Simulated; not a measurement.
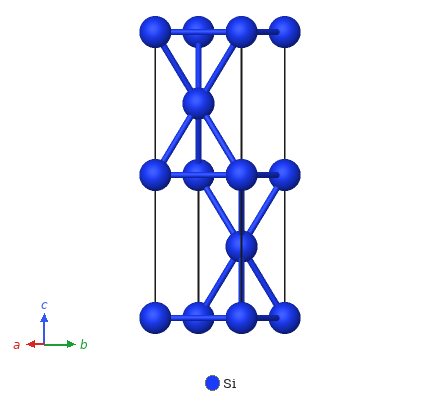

Si (P6_3/mmc, No. 194): the geometry relaxed with DFT, RPBE, plane waves (420 eV) with PAW, scalar-relativistic; the starting structure was generated, so it need not be a known form of this composition.

Space group P6_3/mmc (No. 194). a = 2.730 Å, b = 2.730 Å, c = 9.057 Å, α = 90.00°, β = 90.00°, γ = 120.00°
```csv
atom,site,symmetry,x,y,z
Si,2a,-3m.,0.0000,0.0000,0.0000
Si,2c,-6m2,0.3333,0.6667,0.2500
```

Question: What will a dark-field STEM-like image along [210] show? Simulated incoherent Z contrast: every atom adds Z^1.7 spread by a probe of 0.84 Å full width; channelling and multiple scattering are left out. The probe carries 25 % of its weight in a tail 2.5 times as wide. A slight drift and the speckle of an amorphous layer were added.

Answer: The columns repeat on a rectangular net of 1.37 × 2.26 Å (plane group p2mm). All columns are alike (Si). The shortest distance between visible columns is 1.37 Å in projection. Along the beam the structure repeats every 4.73 Å (by the cell; the image doesn't show it).

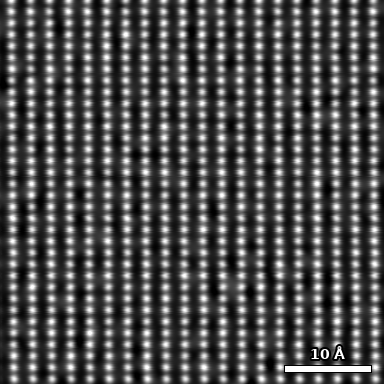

The simulated image.

The RPBE relaxation behind this (4 atoms in its input) took 9.2 s of wall time on 2 threads of Intel Xeon Platinum 8488C (Sapphire Rapids). The command was `dft run input.yaml --threads 2 --pin off --max-ram 5120MiB --backend cpu --events-out ev --progress --plain --runs-dir out`. The host was shared, so the time is rough. The program was a development build.
